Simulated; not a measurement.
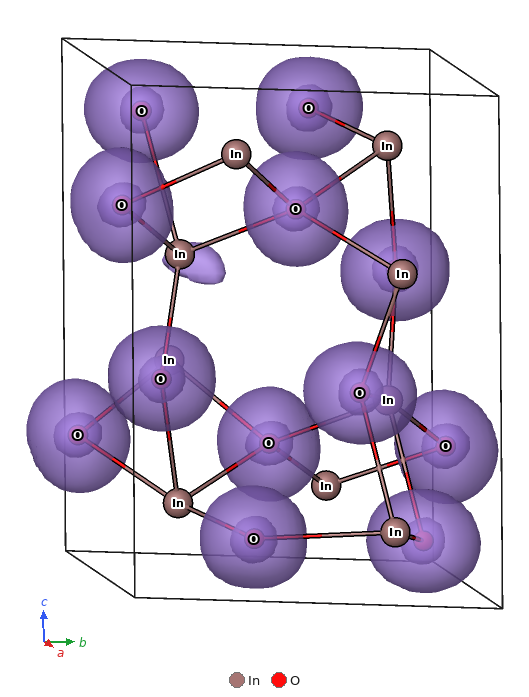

In8O11. Isosurface of the ELF at 0.7 (purple), seen slightly off an axis. Only the valence region is drawn (cores and ρ < 0.01 e/Å³ removed). Sticks mark near contacts.

Space group P1; a generated structure, not necessarily the stable one.

All numbers below come from DFT PBE, scalar-relativistic, plane waves, PAW.

In a PAW calculation such maps are meaningful between the atoms, not at the nuclei.

Describe the localisation domains.

The surface consists of eleven regions wrapped around O (the valence shell of each) and one pocket between the atoms, centred on no nucleus (multi-centre or interstitial), counted in one cell of 19 atoms. Regions shared between cells count once. Profiles from the grid: In–O (2.11 Å): the ELF peaks at about 0.80 in the valence shell of O, 0.6 Å from its nucleus, and is about 0.15 at the midpoint (no localised pair shows between them). In–O (2.15 Å): the ELF peaks at about 0.80 in the valence shell of O, 0.6 Å from its nucleus, and is about 0.15 at the midpoint: no shared electron pair shows on this line.

Timing: the PBE single point behind this (19 atoms in its input) took 58 s of wall time on 4 threads of Intel Xeon 6975P-C (Granite Rapids), with a peak memory of 1.6 GiB. The host was shared, so the time is rough. The program was a development build.
